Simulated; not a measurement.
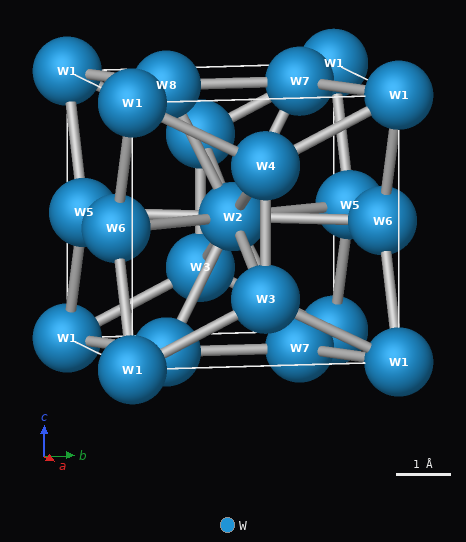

Fig. 1: The input geometry (ball-and-stick view of the cell of the calculation, seen slightly off an axis; atoms are numbered from 1 in the order of the input).

# Geometry relaxation, with input and output: W (part 1 of 2)

W (P4₂/mmc, 8 atoms in the cell), computed with DFT, PBE, plane-wave PAW, default files, scalar-relativistic, no spin polarisation.

It belongs to a series of runs on one base structure; here: z stretched by -2 %, ions relaxed. Figures and captions count atoms from 1; the log counts them from 0 in places.

Log
```
Warning: output.stress: scf.convergence.dr2_threshold = 1e-7 eV (the SCF's general default) is looser than the 8e-10 eV advised for a printed stress (1e-10 eV for each atom of the cell: 8). What an SCF threshold leaves in a stress goes as its square root, and in the free energy as the threshold itself, and one threshold admits the most on a small cell: of the crystals measured, under no hybrid functional and no lock of the moments, on runs that ended without the residual-converged pass, on stresses that held no estimate of that error, the worst erred by over 100 MPa in a component at 1e-7 eV an atom and by under 5 at 1e-10. Every solve of this run answers to scf.convergence.dr2_threshold, and the tensor of one is reported: a single SCF on the reported geometry and on this run's grids (its basis.xc_grid and basis.ecutrho_ratio typed), with scf.convergence.dr2_threshold at 8e-10 eV or tighter, prints it and tightens no other solve. Else set scf.convergence.dr2_threshold to 8e-10 eV or tighter. The threshold is an SCF's pass mark: one that does not reach it within its budget of iterations ends unconverged, or closes short of it on a stop that the run arms, and scf.convergence.dr2_threshold's page says what that costs each kind of run
W: output.efg is read without spin–orbit coupling, which moves field gradients at and beside such atoms by some per cent and up to a factor of two; PAW files take it under magnetization.noncollinear and magnetization.spin_orbit
Engine: dft, x86_64-unknown-linux-gnu
Pseudopotentials: kind: paw
Pseudopotential: W, paw, valence charge 14, recommended cutoff 420 eV (normal), W.paw
Functional definition: PBE
  parameter kappa = 0.804
  parameter beta = 0.06672455060314922
  exchange = pbe_x(kappa = kappa, mu = beta*pi^2/3)
  correlation = pbe_c(beta = beta)
Crystal: 8 atoms, lattice volume = 128.702 Å³
Basis set: ecut = 420 eV, 2521 PW (Γ), exchange–correlation on 72×72×72 points (8 copies of the dense FFT grid, shifted against one another)
Bands: 68, of which v1, the nominal top of the filled ones, is band 56 counted from 1 (55 counted from 0)
Symmetry: 16 space group operations
Space group: P42/mmc (ITA 131), of the structure as read, at distance tolerance 5.0e-5 Å
k-points: 75 of 729
Non-local potential: W, projectors of the file, l = 0: 3, l = 1: 2, l = 2: 2, l = 3: 1
PAW form: soft (Blöchl's): semilocal exchange-correlation on the pseudo side does not see the compensation charge
PAW one-centre angular grid: W, 590 points (default); XC on 64 Gauss nodes
Initial density: superposition of atomic densities (neutral atoms: chi_scale 0, normalization atom), corrected by the library's trained network
Initial wavefunctions: pseudopotential atomic-orbital guess
Functional: x = pbe(κ = 0.804, μ = 0.2195149727645171), c = pbe(β = 0.06672455060314922)
SCF iter   1: F=—  HF=-83077.781543 eV  |F-HF|=—  |Δ(HF+E_count)|=         —  Δρ=5.16e-3  dr2=2.52e-2  ethr=1.77e-3  ⟨swp⟩=4.3  Hψ=18809  notcnv=0  defer=95
preconditioner: auto → Kerker (q_TF=auto, 2.666 Å⁻¹)  [metal: Δε(μ)=0.015 eV  Ē_g=5.091 eV  σ=0.050 eV  W_gap=0.07  n_scr=32 (ndim 8)  ℏωp=22.7 eV  f_vac=0.000  D(μ)=3.42/eV (n_scr^D=26)]
SCF iter   2: F=—  HF=-83077.777750 eV  |F-HF|=—  |Δ(HF+E_count)|=   3.79e-3  Δρ=2.94e-3  dr2=7.27e-3  ethr=2.25e-5  ⟨swp⟩=1.0  Hψ=5928  notcnv=0  defer=100
SCF iter   3: F=—  HF=-83077.776425 eV  |F-HF|=—  |Δ(HF+E_count)|=   1.33e-3  Δρ=2.58e-4  dr2=4.58e-5  ethr=6.49e-6  ⟨swp⟩=2.0  Hψ=6250  notcnv=0  defer=100
iter 4 did not close the SCF: its close was put off for the readings that it lacked (scf_convergence_deferred on its scf_iter line)
SCF iter   4: F=-83077.776428 eV  HF=-83077.776428 eV  |F-HF|=2.36e-7  |Δ(HF+E_count)|=   3.41e-6  Δρ=4.45e-5  dr2=9.70e-7  ethr=4.09e-8  ⟨swp⟩=2.1  Hψ=8573  notcnv=0  defer=100
iter 5 did not close the SCF: its close was put off for the readings that it lacked (scf_convergence_deferred on its scf_iter line)
SCF iter   5: F=-83077.776428 eV  HF=-83077.776428 eV  |F-HF|=1.80e-9  |Δ(HF+E_count)|=   3.38e-7  Δρ=6.55e-6  dr2=2.70e-8  ethr=8.66e-10  ⟨swp⟩=2.1  Hψ=6842  notcnv=0  defer=100
SCF iter   6: F=-83077.776428 eV  HF=-83077.776428 eV  |F-HF|=1.31e-10  |Δ(HF+E_count)|=   3.48e-9  Δρ=9.87e-7  dr2=8.81e-10  ethr=2.41e-11  ⟨swp⟩=6.2  Hψ=29004  notcnv=0
SCF 1 converged in 6 iterations: F = -83077.776428 eV  dr2 = 8.81e-10
  greatest PAW one-centre occupation: 1.000 electrons in one spin orbital (limit 2), on the W atom at site 0 (counted from 0), in its partial waves of l = 0
relax step   1: F+E_penalty+E_count = -83077.77642842 eV  Δ(F+E_penalty+E_count) = +0.000e0 eV  max|allowed force component| = 2.061e-2 eV/Å  Δτ_max = 0.0000 Å  (6 SCF iters, dr2 threshold 1.00e-5 eV, accepted)
Initial density: handed on by an earlier stage of this run
Initial wavefunctions: those handed on with the density
iter 1 solved again at ethr=4.06e-8 eV; its pass at ethr=3.10e-3 eV (dr2=4.55e-5 eV) is discarded
SCF iter   1: F=—  HF=-83077.776553 eV  |F-HF|=—  |Δ(HF+E_count)|=         —  Δρ=1.47e-4  dr2=4.46e-5  ethr=4.06e-8  ⟨swp⟩=2.0  Hψ=12963  notcnv=0  defer=101
preconditioner: auto → Kerker (q_TF=auto, 2.666 Å⁻¹)  [metal: Δε(μ)=0.015 eV  Ē_g=5.087 eV  σ=0.050 eV  W_gap=0.08  n_scr=32 (ndim 8)  ℏωp=22.7 eV  f_vac=0.000  D(μ)=3.37/eV (n_scr^D=26)]
SCF iter   2: F=—  HF=-83077.776435 eV  |F-HF|=—  |Δ(HF+E_count)|=   1.19e-4  Δρ=8.76e-5  dr2=1.83e-5  ethr=3.98e-8  ⟨swp⟩=1.0  Hψ=4931  notcnv=0  defer=101
iter 3 did not close the SCF: its close was put off for the readings that it lacked (scf_convergence_deferred on its scf_iter line)
SCF iter   3: F=-83077.776430 eV  HF=-83077.776430 eV  |F-HF|=2.49e-8  |Δ(HF+E_count)|=   4.20e-6  Δρ=1.10e-5  dr2=7.86e-8  ethr=1.64e-8  ⟨swp⟩=2.0  Hψ=6860  notcnv=0  defer=101
iter 4 did not close the SCF: its close was put off for the readings that it lacked (scf_convergence_deferred on its scf_iter line)
SCF iter   4: F=-83077.776430 eV  HF=-83077.776430 eV  |F-HF|=8.41e-9  |Δ(HF+E_count)|=   1.53e-9  Δρ=1.96e-6  dr2=1.13e-8  ethr=7.02e-11  ⟨swp⟩=2.1  Hψ=8532  notcnv=0  defer=101
iter 5 did not close the SCF: its close was put off for the readings that it lacked (scf_convergence_deferred on its scf_iter line)
SCF iter   5: F=-83077.776430 eV  HF=-83077.776430 eV  |F-HF|=4.37e-11  |Δ(HF+E_count)|=   2.75e-9  Δρ=3.40e-7  dr2=1.03e-10  ethr=1.01e-11  ⟨swp⟩=2.0  Hψ=6742  notcnv=0  defer=101
SCF iter   6: F=-83077.776430 eV  HF=-83077.776430 eV  |F-HF|=4.37e-11  |Δ(HF+E_count)|=  7.28e-11  Δρ=5.00e-8  dr2=2.62e-12  ethr=1.00e-12  ⟨swp⟩=5.1  Hψ=22814  notcnv=0
SCF 2 converged in 6 iterations: F = -83077.776430 eV  dr2 = 2.62e-12
relax step   2: F+E_penalty+E_count = -83077.77643030 eV  Δ(F+E_penalty+E_count) = -1.888e-6 eV  max|allowed force component| = 1.964e-2 eV/Å  Δτ_max = 0.0010 Å  (6 SCF iters, accepted)
```

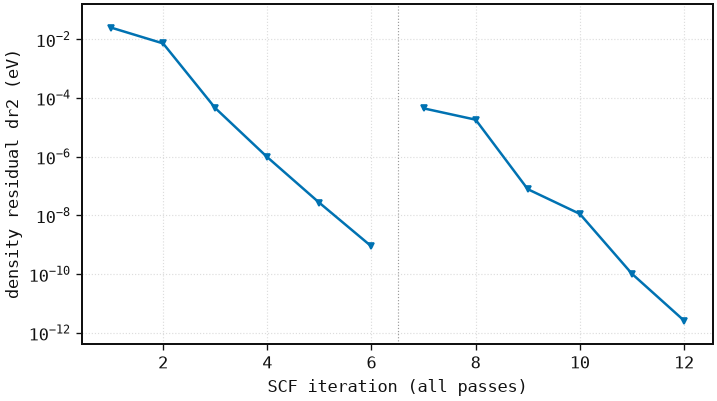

Fig. 2: Convergence of the self-consistent field: density residual dr2 against the SCF iteration. The dotted lines part the SCF passes of the relaxation: geometry steps, rejected trials and re-solves on a re-selected basis. The passes take 6 and 6 iterations.

```
NSCF: frozen V_eff on 75 k-points
the band table was solved once a step of the walk had ended and its energy, with any forces and stress, was formed, with the checks that follow a solve (20642 applications of the Hamiltonian). They found nothing against the state; the energy, forces and stress were not computed again (output.eigenvalues in the input reference)
SCF converged after 6 iterations
Free energy (F): -83077.776430 eV
Harris-Foulkes:  -83077.776430 eV  (|F-HF|=4.37e-11)
Internal energy: -83077.749135 eV  (E = F + TS)
E sigma→0 (E₀):  -83077.762782 eV
Entropy (-TS):   -0.027296 eV (-3.412 meV/atom)
Fermi energy:    22.030883 eV
--- Per-component energies (eV) ---
  E_band       = -692.755372
  E_kinetic    = 3600.662453
  E_local      = -4933.796160  (includes V_loc(G=0)·N_el)
  E_nonlocal   = 4.080240
  E_hartree    = 1773.371166
  E_xc         = -2135.964323
  E_vxc        = -1910.912035  (∫ρ·V_xc dr)
  E_paw        = -68499.850454  (= ΣΔE_a)
  E_vpaw       = -999.531692  (= ΣTr[D̂ρ^β])
  E_aug_tail   = -0.000503  (compensation charges beyond the density's cutoff)
  E_ewald      = -12886.251553
  E_smearing   = -0.027296  (= −TS)
  E_closure    = 0.000000  (closes the sum)
  Σ components = -83077.776430   (vs F -83077.776430, Δ=0.00e0)
--- Forces (eV/Å), atoms counted from 1 ---
  atom   1  W      0.00000000     0.00000000     0.00000000
  atom   2  W      0.00000000     0.00000000     0.00000000
  atom   3  W      0.00000000     0.00000000     0.00000000
  atom   4  W      0.00000000     0.00000000     0.00000000
  atom   5  W     -0.01964126     0.00000000     0.00000000
  atom   6  W      0.01964126     0.00000000     0.00000000
  atom   7  W      0.00000000    -0.01964126     0.00000000
  atom   8  W      0.00000000     0.01964126     0.00000000
  max |Σ_I F_I| component: 1.04e-17 eV/Å
--- Stress (GPa, compression-positive) ---
        2.653196       0.000000       0.000000
        0.000000       2.653196       0.000000
        0.000000       0.000000      11.998399
  P = ⅓ Tr σ = 5.7683 GPa (57.683 kbar)
--- PAW observables at the nuclei: V_zz in 10²¹ V/m², potentials from the cell's mean, atoms counted from 1 ---
  atom   1  W  V_zz =    -4.670635   η = 0.0613   by run symmetry: allowed
            electrostatic potential = -14821.373186 V   contact ρ = 8822119.828561 e/Å³
  atom   2  W  V_zz =    -4.670635   η = 0.0613   by run symmetry: allowed
            electrostatic potential = -14821.373186 V   contact ρ = 8822119.828561 e/Å³
  atom   3  W  V_zz =    -3.460004   η = 0.0000   by run symmetry: allowed
            electrostatic potential = -14821.003837 V   contact ρ = 8822116.698784 e/Å³
  atom   4  W  V_zz =    -3.460004   η = 0.0000   by run symmetry: allowed
            electrostatic potential = -14821.003837 V   contact ρ = 8822116.698784 e/Å³
  atom   5  W  V_zz =    +5.758791   η = 0.8211   by run symmetry: allowed
            electrostatic potential = -14820.988123 V   contact ρ = 8822111.809568 e/Å³
  atom   6  W  V_zz =    +5.758791   η = 0.8211   by run symmetry: allowed
            electrostatic potential = -14820.988123 V   contact ρ = 8822111.809568 e/Å³
  atom   7  W  V_zz =    +5.758791   η = 0.8211   by run symmetry: allowed
            electrostatic potential = -14820.988123 V   contact ρ = 8822111.809568 e/Å³
  atom   8  W  V_zz =    +5.758791   η = 0.8211   by run symmetry: allowed
            electrostatic potential = -14820.988123 V   contact ρ = 8822111.809568 e/Å³
--- Band table (eV; the first three rows and the last of 75) ---
  k-point 0: bands = ["-51.9382", "-51.8934", "-51.8752", "-51.7432", "-51.7432", "-51.7351", "-51.5200", "-51.5078", "-17.1499", "-16.9997", "-16.8765", "-16.5938", "-16.5761", "-16.5761", "-16.2544", "-16.2386", "-16.2386", "-16.0372", "-16.0148", "-16.0148", "-15.9235", "-15.9159", "-15.9159", "-15.6190", "-15.6190", "-15.5983", "-15.5983", "-15.5541", "-15.5414", "-15.2448", "-15.2448", "-15.1368", "12.7139", "16.1588", "16.2073", "17.1610", "17.6006", "17.6006", "17.6470", "18.2198", "18.5314", "18.5984", "18.5984", "19.1064", "19.1064", "19.2591", "19.3266", "19.7968", "19.9030", "19.9030", "20.0102", "20.1077", "20.4879", "20.5984", "21.5331", "21.5331", "21.5474", "23.6188", "23.6756", "23.6756", "23.6783", "23.6783", "23.7393", "23.8168", "23.9045", "24.9352", "25.0849", "25.9311"]
  k-point 1: bands = ["-51.9340", "-51.8908", "-51.8760", "-51.7432", "-51.7432", "-51.7409", "-51.5199", "-51.5084", "-17.0999", "-17.0044", "-16.8814", "-16.5716", "-16.5716", "-16.5664", "-16.2573", "-16.2573", "-16.2312", "-16.0338", "-16.0003", "-16.0003", "-15.9272", "-15.9272", "-15.9269", "-15.6129", "-15.6129", "-15.5914", "-15.5914", "-15.5705", "-15.5659", "-15.2461", "-15.2461", "-15.2019", "12.8350", "16.1457", "16.2944", "16.8877", "17.6020", "17.6020", "18.0165", "18.2371", "18.4986", "18.4986", "18.5436", "18.9768", "19.1752", "19.1752", "19.2072", "19.5423", "19.9503", "19.9503", "20.0950", "20.4815", "20.5499", "20.6337", "21.5227", "21.5227", "21.6794", "22.9594", "23.5987", "23.6152", "23.6152", "23.8318", "23.8318", "23.9182", "24.6880", "24.7828", "25.0089", "26.0373"]
```

Time and hardware: the run behind this (8 atoms in its input) took 52 s of wall time on one thread of Intel Xeon 6975P-C (Granite Rapids), with a peak memory of 0.82 GiB. Launch command: `dft run input.yaml --threads 1 --pin off --max-ram 3072MiB --backend cpu --events-out ev --progress --plain --runs-dir out`. The host was shared, and the program was a development build.
